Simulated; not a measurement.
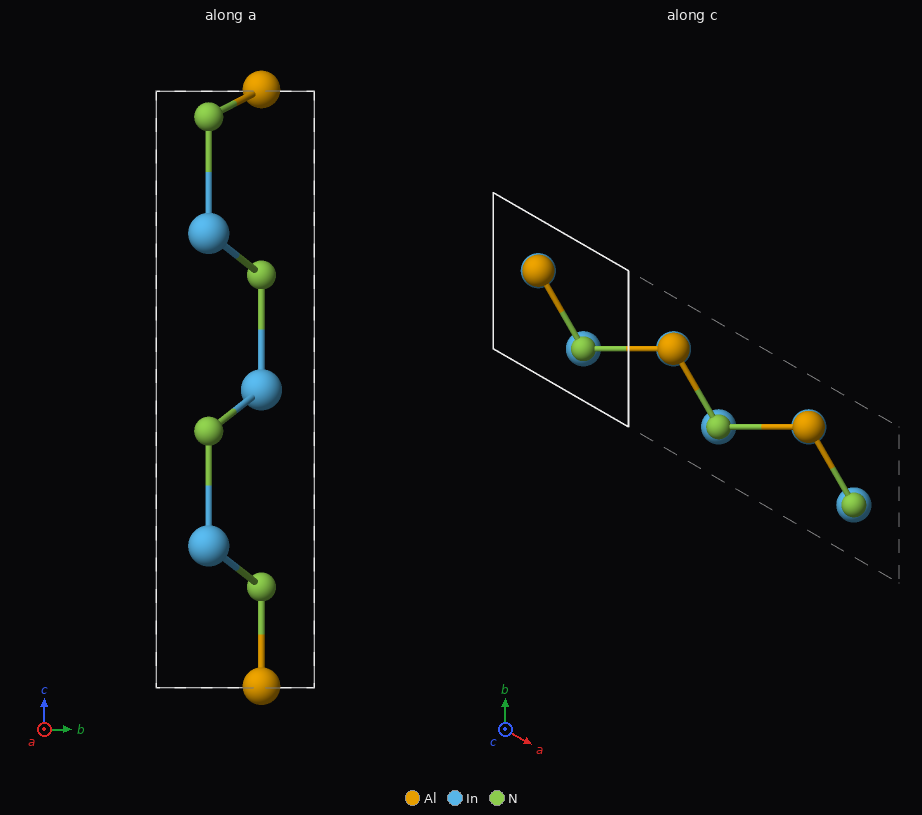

An orthographic ball-and-stick view of the structure, along the a axis and along the c axis. A block of 3×1×1 cells is shown, with one conventional unit cell in solid outline.

AlIn₃N₄, space group P3m1 (No. 156), a = 3.43 Å, b = 3.43 Å, c = 11.21 Å, α = 90.00°, β = 90.00°, γ = 120.00°.

Calculation details: unnamed code, difference of finished runs, DFT, PBE0, plane waves, PAW; a 420 eV plane-wave basis.

Metal or not?

A semiconductor at this level, with a gap of 1.90 eV.

Its origin is a structure type filled with these elements by a generator (whether the compound takes this form wasn't checked). Earlier steps of the study may have refined or changed the cell and positions. A calculation with the program used it as input.
